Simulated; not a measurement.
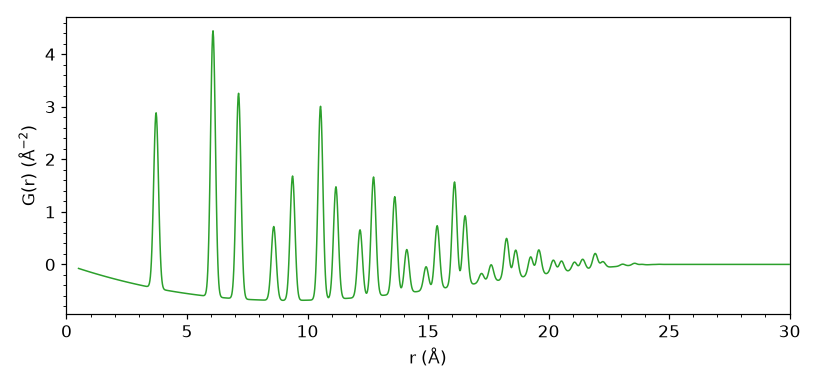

Computed X-ray G(r), with each pair weighted by the product of the atomic numbers (X-ray weights at Q = 0) and a uniform peak width σ = 0.10 Å, for spherical particles of Yb with the bulk structure: the bulk G(r) is multiplied by the envelope of a sphere of diameter D, 1 − 3r/2D + r³/2D³, with no surface relaxation. The number density is 0.0125 atoms per Å³. It is based on the geometry relaxed with DFT, r2SCAN, plane waves (500 eV) with PAW, scalar-relativistic; the starting structure was generated, so it need not be a known form of this composition.

**Estimate the particle diameter.**

About 25 Å (2.5 nm): the signal vanishes at r = D, fading from view somewhat earlier.

**Roughly how many atoms does one particle hold?**

About 100 (number density 0.0125 Å⁻³ times πD³/6).

Cost: the r2SCAN relaxation behind this (2 atoms in its input) took 2.7 min of wall time on one thread of Intel Xeon Platinum 8259CL (Skylake/Cascade Lake). The host was shared, so the time is rough. The program was a development build.
